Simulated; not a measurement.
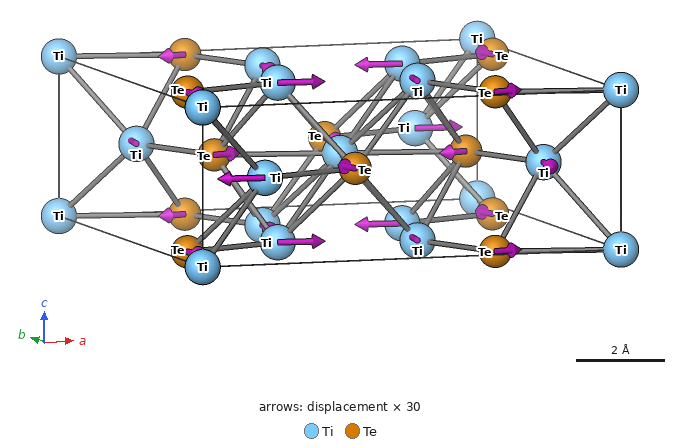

This is a relaxation of crystalline Ti₅Te₄ (a generated structure, set up in I4/m). The starting structure is drawn; purple arrows show the displacements (the part carried along by the change of the cell is left out), 30 times their true length.

A ball-and-stick model of the conventional cell (2 times the calculation's cell), seen slightly off an axis. Lengths and directions refer to the drawn axes.

The start is a swapped structure.

Method: DFT, PAW plane waves, r2SCAN.

The input:
```yaml
crystal:
  lattice:
    - [0.0, 0.0, 3.685433]
    - [5.068784, -5.068784, 1.842717]
    - [5.068784, 5.068784, -1.842717]
  atoms:
    - { symbol: Ti, position: [0.0, 0.0, 0.0] }
    - { symbol: Ti, position: [0.38, 0.93, 0.69] }
    - { symbol: Ti, position: [0.31, 0.31, 0.93] }
    - { symbol: Ti, position: [0.62, 0.07, 0.31] }
    - { symbol: Ti, position: [0.69, 0.69, 0.07] }
    - { symbol: Te, position: [0.28, 0.78, 0.34] }
    - { symbol: Te, position: [0.06, 0.66, 0.78] }
    - { symbol: Te, position: [0.72, 0.22, 0.66] }
    - { symbol: Te, position: [0.94, 0.34, 0.22] }
  symmetry: { tolerance: 0.0003 }
kpoints:
  mp_grid: { grid: [5, 5, 5], shift: [0, 0, 0] }
magnetization:
  spin_polarized: false
scf:
  occupations: { method: fermi_dirac }
  lower_state_search: "off"
hamiltonian:
  pseudopotentials: { kind: paw }
  xc: r2scan
basis:
  ecutwfc: 500
  fft_grid_basis: typed
relax:
  max_steps: 80
  cell: { p_target: 0.0 }
  f_tol: 0.03
output:
  forces: true
  stress: true
  eigenvalues: true
  bader: true
  populations: true
  elf: true
  write_potential: true
  volumetric_format: npy
  dos:
    e_range: [-12, 8]
    de: 0.05
    projected: { site_lists: { Te: [Te], Ti: [Ti] } }
  write_density: true
checkpoint:
  read: saved_state
```

Run as
```bash
dft run input.yaml --threads 2 --pin off --max-ram 3584MiB --backend cpu --events-out ev --progress --plain --runs-dir out
```

### Which element moves most?

Titanium: up to 0.038 Å, against 0.025 Å for tellurium.

### Describe the change and its energy.

The largest moves relative to the cell, 0.038 Å, are those of Ti2, Ti3, Ti4 and Ti5. Ti5 goes roughly along −b. Largest moves by element: Ti 0.038 Å, Te 0.025 Å. The drawn cell changes as follows: a = b 10.138 → 10.205 Å (+0.7 %), c 3.685 → 3.756 Å (+1.9 %); the volume changes by +3.3 %. Some distances before and after: Ti2–Te6 2.730 → 2.784 Å, Ti2–Te7 2.749 → 2.795 Å, Ti1–Ti2 2.930 → 2.942 Å. Bond angles that change, for instance: Ti4–Te6–Ti4 82.8° → 84.9°. The space group stays I4/m (No. 87). The energy falls by 8.5 meV per atom in 2 accepted moves (4 points after the start). Largest force component: 0.34 eV/Å at the start, 0.0084 eV/Å at the end. The pressure goes from 2.46 to −0.01 GPa. The line search rejected the trial step at point 1 of the run, counted from 0. At 1 point the geometry stayed and the basis and grid were re-selected for the new cell (energy shift of 0.3 meV per atom at most each time). Cost: 3 min on 2 threads of Arm Neoverse V1, on a shared host, peak memory 1.1 GiB.
